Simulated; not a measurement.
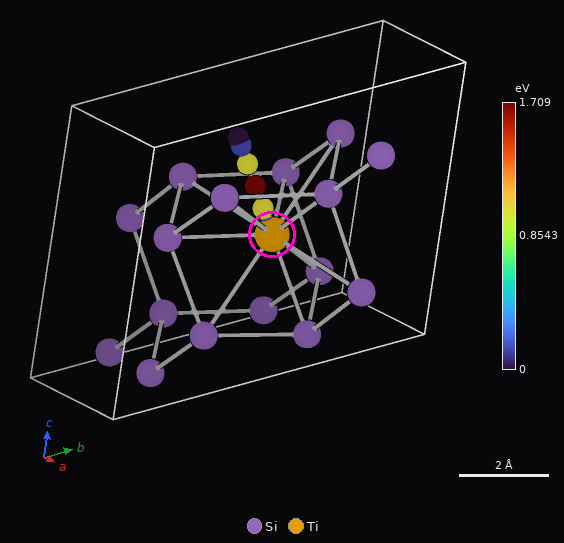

A nudged-elastic-band calculation for Si with an interstitial Ti (17 atoms in the cell). Images are numbered from 0 (start) to 6 (end). The start is drawn whole; smaller spheres mark the moving atoms (Ti) in the later images, joined by lines and coloured by the energy of the image relative to the start. The picture is a ball-and-stick view of the reduced simulation cell (origin moved), seen slightly off an axis. The moving atom is ringed, with any periodic copies. Lengths and directions refer to the drawn axes. Bonds to atoms that aren't drawn are left out.

All numbers below come from DFT PBE-D3(BJ), scalar-relativistic, plane waves, PAW. Settings: plane-wave cutoff 420 eV; k-point mesh 2 × 2 × 2; Gaussian smearing 0.05 eV; 5 movable images; climbing image; force threshold 0.05 eV/Å; iteration limit 47; spring constant 1.0 eV/Å²; starting path by straight interpolation.

### Describe the path and its energy.

The Ti atom travels furthest, 2.35 Å from end to end, along [−1 −1 3], on a straight line. At the highest image its nearest neighbour (Si) is 2.44 Å away, against 2.43 Å at the start, and the surrounding atoms stand up to 0.37 Å off the mean of their end positions. The two ends have the same energy, and the highest point, image 3, lies 1.71 eV above the start. The band converged in 8 iterations, with a climbing image at the top.

Limits of the set-up: the k-point mesh may be coarse for a cell with partly filled bands; the periodic images lie only 7.7 Å apart, so the values are limited by the cell's size.

Cost: 7.9 min on 1 thread of Arm Neoverse V1 (shared host), peak memory 0.88 GiB.

PAW datasets: the set soft_1.
